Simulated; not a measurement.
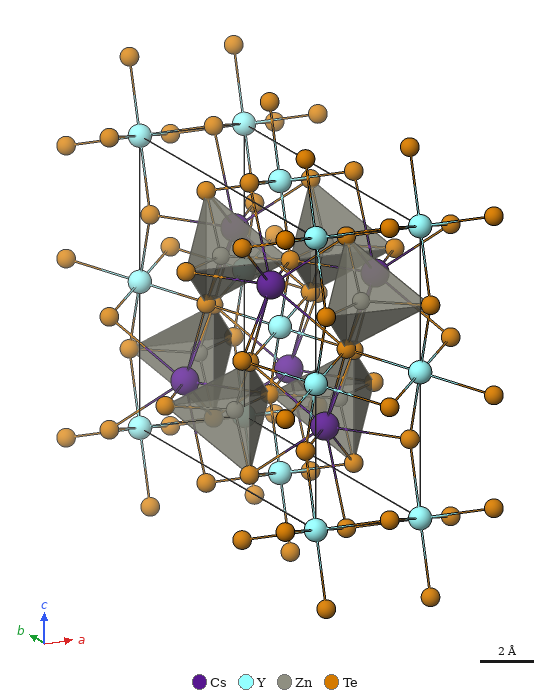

We look at a polyhedral model of the crystal slightly off an axis. The parallelepiped is the conventional unit cell. Some atoms of the next cells are drawn as well. Cell: a = 4.34 Å, b = 16.54 Å, c = 11.50 Å, α = 90.00°, β = 90.00°, γ = 90.00°.

The geometry is that of a generated cell, made by putting these elements into a known structure type (the compound may or may not exist in this form), without relaxation. It was run through an electronic-structure code as a DFT input.

Question: State composition, symmetry and coordination.

Answer: The solid is CsYZnTe3. Space group Cmcm (No. 63), lattice base-centred orthorhombic. In the cell are 4 Cs, 4 Y, 4 Zn, 12 Te, which makes 4 formula units. The polyhedra are ZnTe4 tetrahedra; they share corners. Each Cs is bonded to eight Te at about 3.8 to 4.1 Å. The coordination shell of Y holds six Te in an octahedral arrangement at about 3.0 Å. Zn is linked to four Te in a tetrahedral arrangement at about 2.6 to 2.7 Å. Te takes two kinds of site: 8f with three Cs, two Y and one Zn in a distorted octahedral arrangement (about 3.8 to 4.1 Å to Cs, 3.0 Å to Y, 2.6 Å to Zn); 4c with two Cs, two Y and two Zn (about 3.8 Å to Cs, 3.0 Å to Y, 2.7 Å to Zn). With all bonds counted the structure is a three-dimensional framework. Leaving out the bonds to Cs, what remains is YZnTe3 layers parallel to (010).

Theory: DFT, PAW plane waves, r2SCAN. Numerical settings: a kinetic-energy cutoff of 500 eV, k-points about 0.25 Å⁻¹ apart, Gaussian smearing of 0.036 eV, no spin polarisation.

Question: Predict the gap.

Answer: A semiconductor at this level, with a gap of 1.75 eV on the k-mesh.

Question: What net charge does each kind of atom have (Bader)?

Answer: Cs +0.78 e; Y +1.86 e; Zn +0.53 e; Te -1.08 to -1.01 e.

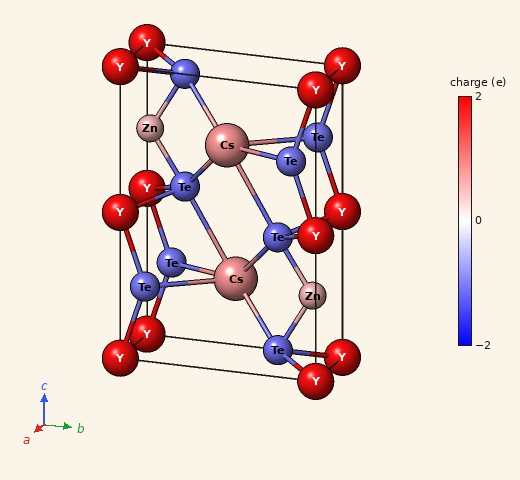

The atoms coloured by those charges. The run's cell of 12 atoms is drawn, so axes and origin can differ from the first picture.

Question: Do the forces and the stress vanish for this geometry?

Answer: No. The largest force is 0.28 eV/Å, on Te. The pressure is 2.2 GPa, so the cell would expand.

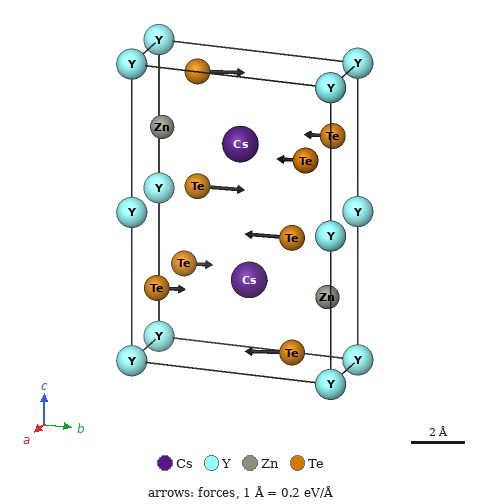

The forces as arrows. The run's cell of 12 atoms is drawn, so axes and origin can differ from the first picture.

Time and hardware: the run behind this (12 atoms in its input) needed 5.2 min of wall time on one thread (processor not recorded). The program was a development build.
